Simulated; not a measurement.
# Al: geometry relaxation (part 1 of 2)

System: Al (I4₁/amd, 2 atoms in the cell).
Method: DFT, RPBE, plane waves (420 eV) with PAW, scalar-relativistic, no spin polarisation.

The structure was built on a prototype by a generator; it need not be a known phase. Figures and captions count atoms from 1; the log counts them from 0 in places.

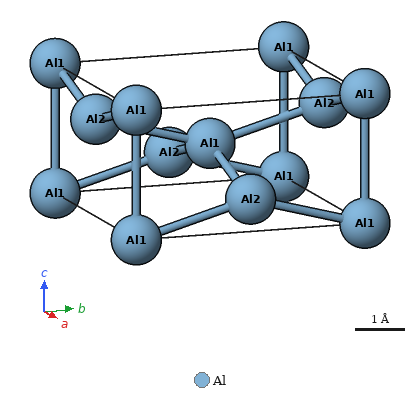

The starting structure (ball-and-stick view of the cell 2 times as large as that of the calculation, set on its symmetry axes, seen slightly off an axis; atoms are numbered from 1 in the order of the input). Near neighbours in the crystal (not all of them lie inside the picture): Al has 6 Al at 2.61 to 2.75 Å.

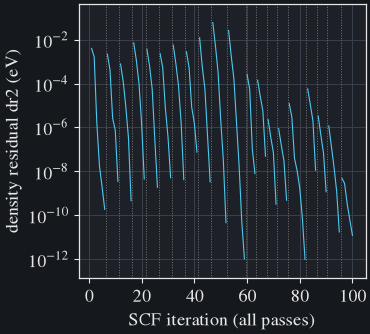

Convergence of the self-consistent field: density residual dr2 against the SCF iteration. The dotted lines part the SCF passes of the relaxation: geometry steps, rejected trials and re-solves on a re-selected basis. The 20 passes take 4 to 7 iterations each, 100 in all.

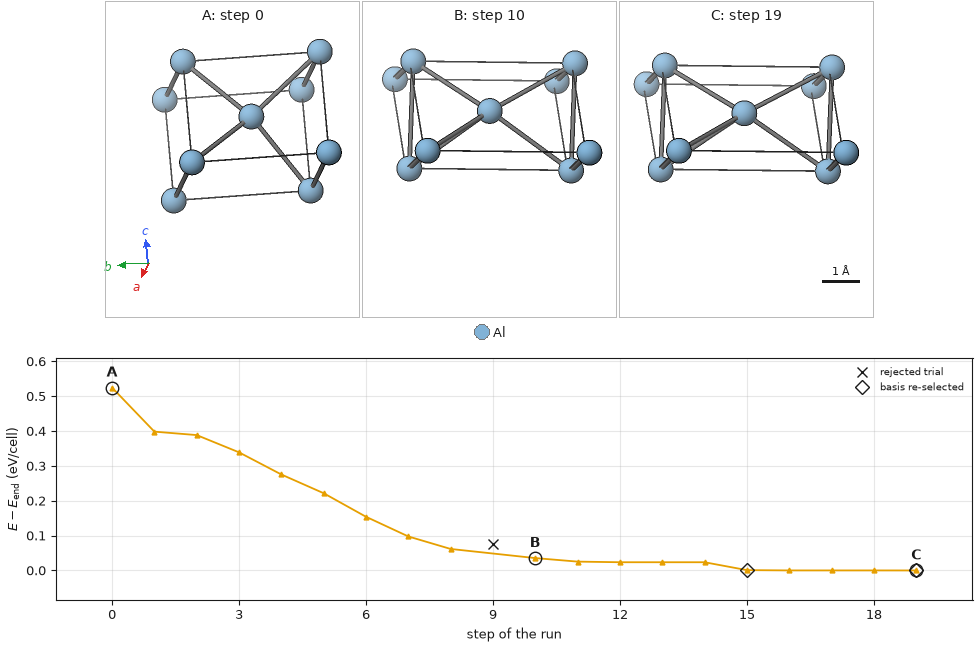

Frames of the relaxation (ball-and-stick view of the reduced cell, seen at an oblique angle) above the curves, on which the letters mark them (the first geometry is step 0 here and step 1 in the log).

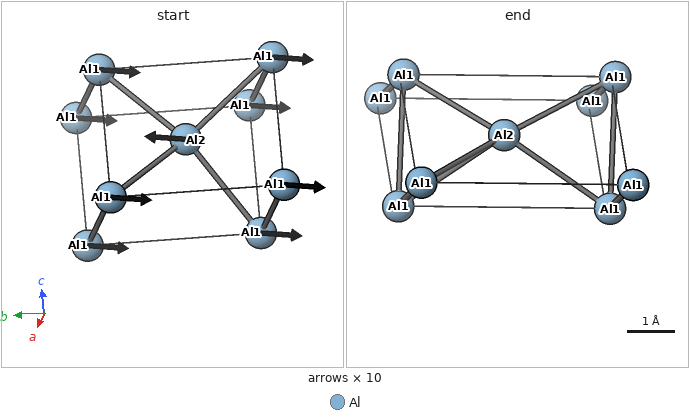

Before (left) and after (right) the relaxation, at one scale (ball-and-stick view of the reduced cell, seen at an oblique angle). The black arrows give the displacements (without the part carried along by the change of the cell), magnified 10 times. The largest moves relative to the cell, 0.092 Å, are those of Al1 and Al2. The drawn cell changes as follows: a 2.750 → 2.820 Å (+2.6 %), b 3.817 → 4.626 Å (+21.2 %), c 3.817 → 4.024 Å (+5.4 %), α 82.5° → 77.8°, β 68.9° → 46.1°, γ 68.9° → 72.3°; the volume changes by +3.4 %. Among the contacts that change: Al1–Al1 3.817 → 2.900 Å, Al1–Al2 3.255 → 2.865 Å. Among the angles that change: Al2–Al1–Al2 94.0° → 62.5°, Al2–Al1–Al2 94.0° → 110.1°, Al1–Al1–Al2 105.3° → 90.3°. The space group (tolerance 0.01 Å) goes from I4_1/amd (No. 141) to C2/c (No. 15). The energy falls by 0.525 eV per cell of the calculation in 17 geometry steps. The largest force component goes from 0.004 to 0.0016 eV/Å. Pressure: 8.97 GPa at the start and 0.01 GPa at the end. The line search rejected the trial step at point 9 (counted from 0) and went back. The basis was re-selected once at an unchanged geometry, which shifts the energy a little without any move. The energy change given includes the shifts at the re-selections in mid-walk, which come without any move. A last SCF at the same geometry on a re-selected plane-wave basis shifts the energy by −0.1 meV per cell of the calculation. (Atoms are counted from 1 in the order of the input.)

These pictures come from the run below.

The input
```yaml
crystal:
  lattice:
    - [-2.517940941, 2.517940941, 1.3747957538]
    - [2.517940941, -2.517940941, 1.3747957538]
    - [2.517940941, 2.517940941, -1.3747957538]
  atoms:
    - { symbol: Al, position: [0.0, 0.0, 0.0] }
    - { symbol: Al, position: [0.75, 0.25, 0.5] }
hamiltonian:
  xc: rpbe
  pseudopotentials:
    kind: paw
    paw:
      Al: "pseudopotentials/Al.paw"
basis:
  ecutwfc: 420
  fft_grid_basis: typed
kpoints:
  mp_grid: { grid: [13, 13, 9], shift: [0, 0, 0] }
magnetization:
  spin_polarized: false
scf:
  occupations: { method: fermi_dirac, width: 0.1 }
relax:
  max_steps: 60
  f_tol: 0.01
  cell: {}
```

What the program printed
```
Warning: crystal.symmetry: narrowed to the stabiliser of the k-point mesh — unitary ops 16 → 4; excluded 12 operations that carry a point of the 13×13×9 mesh (shift [0, 0, 0]) off the mesh (the run samples exactly the mesh kpoints.mp_grid names, as under crystal.symmetry.detect: false, and its converged state has the mesh's symmetry, not the crystal's; ε∞, the Born charges and the force constants of a linear response (`dielectric:` by the response, `phonons.method: dfpt`) are averaged over those of the crystal's operations that the state keeps within a tolerance, where `mesh_tensors`, `unaveraged_element` or `gamma_mean_max_change_ev_ang2` stands beside them; a row that `dielectric.field_direction` solves alone is averaged likewise, with nothing beside; a Γ-centred mesh of equal divisions is mapped onto itself by every operation and keeps the whole group, as does a half-shifted one under kpoints.further_shifts: images)
Engine: dft, aarch64-unknown-linux-gnu
Pseudopotentials: kind: paw
Pseudopotential: Al, paw, valence charge 3, recommended cutoff 420 eV (normal), [file]
Functional definition: RPBE
  parameter kappa = 0.804
  parameter beta = 0.06672455060314922
  exchange = rpbe_x(kappa = kappa, mu = beta*pi^2/3)
  correlation = pbe_c(beta = beta)
Crystal: 2 atoms, lattice volume = 34.865 Å³
Basis set: ecut = 420 eV, 681 PW (Γ), exchange–correlation on 54×54×54 points (8 copies of the dense FFT grid, shifted against one another)
Bands: 7, of which v1, the nominal top of the filled ones, is band 3 counted from 1 (2 counted from 0)
Symmetry: 4 space group operations
k-points: 413 of 1521
Non-local potential: Al, projectors of the file, l = 0: 2, l = 1: 2, l = 2: 1
PAW form: soft (Blöchl's): semilocal exchange-correlation on the pseudo side does not see the compensation charge
PAW frozen core: Al, regenerated for the run's functional, and the local potential with it (the file was generated under x = pbe(κ = 0.804, μ = 0.2195149727645171), c = pbe(β = 0.06672455060314922))
PAW one-centre angular grid: Al, 110 points (default); XC on 64 Gauss nodes
Initial density: superposition of atomic densities (neutral atoms: chi_scale 0, normalization atom), corrected by the library's trained network
Initial wavefunctions: pseudopotential atomic-orbital guess
Functional: x = rpbe, c = pbe(β = 0.06672455060314922)
SCF iter   1: F=—  HF=-1080.215549 eV  |F-HF|=—  |Δ(HF+E_count)|=         —  Δρ=3.09e-3  dr2=4.03e-3  ethr=1.77e-3  ⟨swp⟩=5.2  Hψ=23310  notcnv=0
preconditioner: auto → none  [metal: Δε(μ)=0.003 eV  Ē_g=8.613 eV  σ=0.100 eV  W_gap=0.01  n_scr=4 (ndim 8)  ℏωp=15.4 eV  f_vac=0.000  D(μ)=0.97/eV (n_scr^D=4)  sad-step TF]
SCF iter   2: F=—  HF=-1080.214767 eV  |F-HF|=—  |Δ(HF+E_count)|=   7.82e-4  Δρ=1.96e-3  dr2=1.66e-3  ethr=6.72e-5  ⟨swp⟩=1.0  Hψ=6195  notcnv=0
SCF iter   3: F=—  HF=-1080.214225 eV  |F-HF|=—  |Δ(HF+E_count)|=   5.42e-4  Δρ=7.66e-5  dr2=1.63e-6  ethr=2.77e-5  ⟨swp⟩=2.0  Hψ=4018  notcnv=0
SCF iter   4: F=—  HF=-1080.214220 eV  |F-HF|=—  |Δ(HF+E_count)|=   5.20e-6  Δρ=6.50e-6  dr2=1.75e-8  ethr=2.72e-8  ⟨swp⟩=2.4  Hψ=4149  notcnv=0
iter 5 did not close the SCF: its close was put off for the readings that it lacked (scf_convergence_deferred on its scf_iter line)
SCF iter   5: F=-1080.214220 eV  HF=-1080.214220 eV  |F-HF|=1.07e-9  |Δ(HF+E_count)|=   4.01e-9  Δρ=1.73e-6  dr2=1.95e-9  ethr=2.91e-10  ⟨swp⟩=2.2  Hψ=4246  notcnv=0
SCF iter   6: F=-1080.214220 eV  HF=-1080.214220 eV  |F-HF|=6.55e-11  |Δ(HF+E_count)|=  4.01e-10  Δρ=6.22e-7  dr2=1.85e-10  ethr=3.25e-11  ⟨swp⟩=1.1  Hψ=8159  notcnv=0
SCF 1 converged in 6 iterations: F = -1080.214220 eV  dr2 = 1.85e-10
  greatest PAW one-centre occupation: 0.483 electrons in one spin orbital (limit 2), on the Al atom at site 1 (counted from 0), in its partial waves of l = 0
relax step   1: F+E_penalty+E_count = -1080.21421999 eV  Δ(F+E_penalty+E_count) = +0.000e0 eV  max|allowed force component| = 4.009e-3 eV/Å  Δτ_max = 0.0000 Å  P = +8.974 GPa  Ω = 34.865 Å³  (6 SCF iters, dr2 threshold 1.00e-7 eV, accepted)
Crystal: 2 atoms, lattice volume = 38.797 Å³
Basis set: ecut = 420 eV, 773 PW (Γ), exchange–correlation on 54×54×54 points (8 copies of the dense FFT grid, shifted against one another)
Initial density: handed on by an earlier stage of this run
Initial wavefunctions: those handed on with the density
iter 1 solved again at ethr=3.77e-5 eV; its pass at ethr=3.10e-3 eV (dr2=2.26e-3 eV) is discarded
SCF iter   1: F=—  HF=-1080.342708 eV  |F-HF|=—  |Δ(HF+E_count)|=         —  Δρ=2.22e-3  dr2=2.21e-3  ethr=3.77e-5  ⟨swp⟩=1.0  Hψ=27953  notcnv=0
preconditioner: auto → none  [metal: Δε(μ)=0.011 eV  Ē_g=8.111 eV  σ=0.100 eV  W_gap=0.03  n_scr=4 (ndim 8)  ℏωp=14.6 eV  f_vac=0.000  D(μ)=0.96/eV (n_scr^D=4)]
SCF iter   2: F=—  HF=-1080.341001 eV  |F-HF|=—  |Δ(HF+E_count)|=   1.71e-3  Δρ=1.01e-3  dr2=4.20e-4  ethr=3.69e-5  ⟨swp⟩=1.0  Hψ=2891  notcnv=0
SCF iter   3: F=—  HF=-1080.340540 eV  |F-HF|=—  |Δ(HF+E_count)|=   4.61e-4  Δρ=6.99e-5  dr2=2.67e-6  ethr=7.00e-6  ⟨swp⟩=1.9  Hψ=3968  notcnv=0
SCF iter   4: F=—  HF=-1080.340539 eV  |F-HF|=—  |Δ(HF+E_count)|=   6.52e-7  Δρ=2.64e-5  dr2=7.40e-7  ethr=3.33e-9  ⟨swp⟩=4.1  Hψ=8150  notcnv=0
SCF iter   5: F=-1080.340539 eV  HF=-1080.340539 eV  |F-HF|=1.09e-9  |Δ(HF+E_count)|=   2.31e-7  Δρ=3.46e-6  dr2=3.51e-9  ethr=3.33e-9  ⟨swp⟩=2.3  Hψ=9402  notcnv=0
SCF 2 converged in 5 iterations: F = -1080.340539 eV  dr2 = 3.51e-9
[... from here on the iterations of each SCF are left out, up to the last one ...]
relax step   2: F+E_penalty+E_count = -1080.34053926 eV  Δ(F+E_penalty+E_count) = -1.263e-1 eV  max|allowed force component| = 2.413e-2 eV/Å  Δτ_max = 0.0046 Å  P = +0.392 GPa  Ω = 38.797 Å³  energy of the carried Pulay correction = -1.314e-3 eV  (5 SCF iters, dr2 threshold 2.00e-7 eV, accepted)
Crystal: 2 atoms, lattice volume = 39.065 Å³
Basis set: ecut = 420 eV, 767 PW (Γ), exchange–correlation on 54×54×54 points (8 copies of the dense FFT grid, shifted against one another)
preconditioner: auto → none  [metal: Δε(μ)=0.023 eV  Ē_g=8.081 eV  σ=0.100 eV  W_gap=0.06  n_scr=4 (ndim 8)  ℏωp=14.6 eV  f_vac=0.000  D(μ)=0.97/eV (n_scr^D=4)]
SCF 3 converged in 5 iterations: F = -1080.350381 eV  dr2 = 4.55e-10
relax step   3: F+E_penalty+E_count = -1080.35038079 eV  Δ(F+E_penalty+E_count) = -9.842e-3 eV  max|allowed force component| = 4.426e-2 eV/Å  Δτ_max = 0.0107 Å  P = -0.115 GPa  Ω = 39.065 Å³  energy of the carried Pulay correction = -1.387e-3 eV  (5 SCF iters, dr2 threshold 2.00e-7 eV, accepted)
Crystal: 2 atoms, lattice volume = 39.170 Å³
Basis set: ecut = 420 eV, 777 PW (Γ), exchange–correlation on 54×54×54 points (8 copies of the dense FFT grid, shifted against one another)
preconditioner: auto → none  [metal: Δε(μ)=0.007 eV  Ē_g=8.081 eV  σ=0.100 eV  W_gap=0.02  n_scr=4 (ndim 8)  ℏωp=14.5 eV  f_vac=0.000  D(μ)=1.02/eV (n_scr^D=4)]
SCF 4 converged in 5 iterations: F = -1080.399919 eV  dr2 = 4.45e-9
relax step   4: F+E_penalty+E_count = -1080.39991879 eV  Δ(F+E_penalty+E_count) = -4.954e-2 eV  max|allowed force component| = 5.198e-2 eV/Å  Δτ_max = 0.0407 Å  P = -0.709 GPa  Ω = 39.170 Å³  energy of the carried Pulay correction = -1.402e-3 eV  (5 SCF iters, dr2 threshold 2.00e-7 eV, accepted)
Crystal: 2 atoms, lattice volume = 38.733 Å³
Basis set: ecut = 420 eV, 771 PW (Γ), exchange–correlation on 54×54×54 points (8 copies of the dense FFT grid, shifted against one another)
preconditioner: auto → none  [metal: Δε(μ)=0.018 eV  Ē_g=8.151 eV  σ=0.100 eV  W_gap=0.04  n_scr=4 (ndim 8)  ℏωp=14.6 eV  f_vac=0.000  D(μ)=0.97/eV (n_scr^D=4)]
SCF 5 converged in 5 iterations: F = -1080.463487 eV  dr2 = 1.86e-9
relax step   5: F+E_penalty+E_count = -1080.46348732 eV  Δ(F+E_penalty+E_count) = -6.357e-2 eV  max|allowed force component| = 2.821e-2 eV/Å  Δτ_max = 0.0365 Å  P = -0.628 GPa  Ω = 38.733 Å³  energy of the carried Pulay correction = -1.254e-3 eV  (5 SCF iters, dr2 threshold 2.00e-7 eV, accepted)
Crystal: 2 atoms, lattice volume = 37.928 Å³
Basis set: ecut = 420 eV, 737 PW (Γ), exchange–correlation on 54×54×54 points (8 copies of the dense FFT grid, shifted against one another)
preconditioner: auto → none  [metal: Δε(μ)=0.013 eV  Ē_g=8.266 eV  σ=0.100 eV  W_gap=0.03  n_scr=4 (ndim 8)  ℏωp=14.8 eV  f_vac=0.000  D(μ)=0.85/eV (n_scr^D=4)]
SCF 6 converged in 5 iterations: F = -1080.517247 eV  dr2 = 5.12e-9
relax step   6: F+E_penalty+E_count = -1080.51724705 eV  Δ(F+E_penalty+E_count) = -5.376e-2 eV  max|allowed force component| = 1.197e-1 eV/Å  Δτ_max = 0.0133 Å  P = +0.138 GPa  Ω = 37.928 Å³  energy of the carried Pulay correction = -9.983e-4 eV  (5 SCF iters, dr2 threshold 2.00e-7 eV, accepted)
Crystal: 2 atoms, lattice volume = 37.239 Å³
Basis set: ecut = 420 eV, 729 PW (Γ), exchange–correlation on 54×54×54 points (8 copies of the dense FFT grid, shifted against one another)
preconditioner: auto → none  [metal: Δε(μ)=0.019 eV  Ē_g=8.355 eV  σ=0.100 eV  W_gap=0.05  n_scr=4 (ndim 8)  ℏωp=14.9 eV  f_vac=0.000  D(μ)=0.78/eV (n_scr^D=4)]
SCF 7 converged in 5 iterations: F = -1080.584798 eV  dr2 = 4.19e-9
relax step   7: F+E_penalty+E_count = -1080.58479767 eV  Δ(F+E_penalty+E_count) = -6.755e-2 eV  max|allowed force component| = 2.375e-2 eV/Å  Δτ_max = 0.0164 Å  P = +0.390 GPa  Ω = 37.239 Å³  energy of the carried Pulay correction = -7.854e-4 eV  (5 SCF iters, dr2 threshold 2.00e-7 eV, accepted)
Crystal: 2 atoms, lattice volume = 36.641 Å³
Basis set: ecut = 420 eV, 707 PW (Γ), exchange–correlation on 54×54×54 points (8 copies of the dense FFT grid, shifted against one another)
preconditioner: auto → none  [metal: Δε(μ)=0.015 eV  Ē_g=8.438 eV  σ=0.100 eV  W_gap=0.04  n_scr=4 (ndim 8)  ℏωp=15.0 eV  f_vac=0.000  D(μ)=0.82/eV (n_scr^D=4)]
SCF 8 converged in 5 iterations: F = -1080.641295 eV  dr2 = 7.57e-8
relax step   8: F+E_penalty+E_count = -1080.64129487 eV  Δ(F+E_penalty+E_count) = -5.650e-2 eV  max|allowed force component| = 3.620e-2 eV/Å  Δτ_max = 0.0074 Å  P = +0.455 GPa  Ω = 36.641 Å³  energy of the carried Pulay correction = -5.986e-4 eV  (5 SCF iters, dr2 threshold 2.00e-7 eV, accepted)
Crystal: 2 atoms, lattice volume = 35.959 Å³
Basis set: ecut = 420 eV, 695 PW (Γ), exchange–correlation on 54×54×54 points (8 copies of the dense FFT grid, shifted against one another)
preconditioner: auto → none  [metal: Δε(μ)=0.010 eV  Ē_g=8.567 eV  σ=0.100 eV  W_gap=0.02  n_scr=2 (ndim 8)  ℏωp=15.2 eV  f_vac=0.000  D(μ)=0.83/eV (n_scr^D=2)]
SCF 9 converged in 5 iterations: F = -1080.677179 eV  dr2 = 3.33e-9
relax step   9: F+E_penalty+E_count = -1080.67717900 eV  Δ(F+E_penalty+E_count) = -3.588e-2 eV  max|allowed force component| = 2.576e-1 eV/Å  Δτ_max = 0.0255 Å  P = +0.874 GPa  Ω = 35.959 Å³  energy of the carried Pulay correction = -3.664e-4 eV  (5 SCF iters, dr2 threshold 2.00e-7 eV, accepted)
Crystal: 2 atoms, lattice volume = 35.407 Å³
Basis set: ecut = 420 eV, 691 PW (Γ), exchange–correlation on 54×54×54 points (8 copies of the dense FFT grid, shifted against one another)
preconditioner: auto → none  [metal: Δε(μ)=0.022 eV  Ē_g=8.632 eV  σ=0.100 eV  W_gap=0.06  n_scr=2 (ndim 8)  ℏωp=15.3 eV  f_vac=0.000  D(μ)=0.88/eV (n_scr^D=2)]
SCF 10 converged in 6 iterations: F = -1080.661553 eV  dr2 = 4.59e-11
relax step  10: F+E_penalty+E_count = -1080.66155310 eV  Δ(F+E_penalty+E_count) = +1.563e-2 eV  max|allowed force component| = 4.981e-1 eV/Å  Δτ_max = 0.0790 Å  P = +1.067 GPa  Ω = 35.407 Å³  energy of the carried Pulay correction = -1.667e-4 eV  (6 SCF iters, dr2 threshold 2.00e-7 eV, rejected (line search))
Crystal: 2 atoms, lattice volume = 36.096 Å³
Basis set: ecut = 420 eV, 689 PW (Γ), exchange–correlation on 54×54×54 points (8 copies of the dense FFT grid, shifted against one another)
preconditioner: auto → none  [metal: Δε(μ)=0.016 eV  Ē_g=8.545 eV  σ=0.100 eV  W_gap=0.04  n_scr=2 (ndim 8)  ℏωp=15.1 eV  f_vac=0.000  D(μ)=0.81/eV (n_scr^D=2)]
SCF 11 converged in 7 iterations: F = -1080.703366 eV  dr2 = 1.02e-12
relax step  11: F+E_penalty+E_count = -1080.70336553 eV  Δ(F+E_penalty+E_count) = -2.619e-2 eV  max|allowed force component| = 1.432e-2 eV/Å  Δτ_max = 0.0258 Å  P = -0.079 GPa  Ω = 36.096 Å³  energy of the carried Pulay correction = -4.122e-4 eV  (7 SCF iters, accepted)
Crystal: 2 atoms, lattice volume = 35.909 Å³
preconditioner: auto → none  [metal: Δε(μ)=0.006 eV  Ē_g=8.573 eV  σ=0.100 eV  W_gap=0.01  n_scr=2 (ndim 8)  ℏωp=15.2 eV  f_vac=0.000  D(μ)=0.80/eV (n_scr^D=2)]
SCF 12 converged in 4 iterations: F = -1080.713504 eV  dr2 = 7.89e-9
relax step  12: F+E_penalty+E_count = -1080.71350402 eV  Δ(F+E_penalty+E_count) = -1.014e-2 eV  max|allowed force component| = 1.192e-2 eV/Å  Δτ_max = 0.0035 Å  P = -0.039 GPa  Ω = 35.909 Å³  energy of the carried Pulay correction = -3.418e-4 eV  (4 SCF iters, dr2 threshold 2.00e-7 eV, accepted)
```

Run time: the RPBE relaxation behind this (2 atoms in its input) took 60 s (wall time) on 2 threads of Arm Neoverse V1. The host was shared, and the program was a development build.
